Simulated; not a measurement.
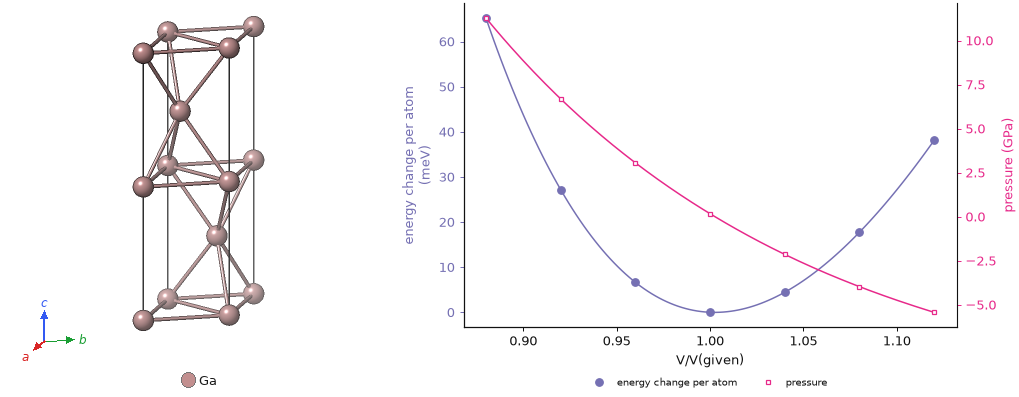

Caption: Energy change per atom and pressure against V/V(given) for Ga, space group P6_3/mmc (No. 194). The conventional cell is drawn beside the plot.

V(given) is 17.17 Å³/atom.

A third-order Birch–Murnaghan fit gives V0 = 17.21 Å³/atom, B0 = 63.7 GPa and B′ = 4.6. The energy change per atom is 65.22 meV at V/V(given) 0.88 and 38.12 meV at 1.12; the lowest computed point is at V/V(given) 1.00 (0.00 meV), in a single well. The pressure falls from 11.28 GPa at V/V(given) 0.88 to −5.43 GPa at 1.12, and changes sign near 1.00.

Computed with an electronic-structure code: plane-wave DFT, scalar-relativistic PAW made under PBE with cores redone for the functional, no dispersion; the given relaxed cell is scaled uniformly, energy at zero smearing counts from the unscaled cell, pressure at the given Fermi-Dirac smearing is positive in compression. Level: LDA, no spin polarisation.

- wave cutoff: 420 eV
- smearing width: 0.1 eV
- k mesh: 14×14×4

Cell as given: a = 2.939 Å, b = 2.939 Å, c = 9.180 Å, α = 90.00°, β = 90.00°, γ = 120.00°; 4 atoms.

Cost: 7 timed runs behind this (inputs of 4 atoms) took 4.4 to 5.8 s of wall time each (median 4.7 s), on 2 threads of Arm Neoverse V2. The hosts were shared, so the times are rough. The program was a development build.
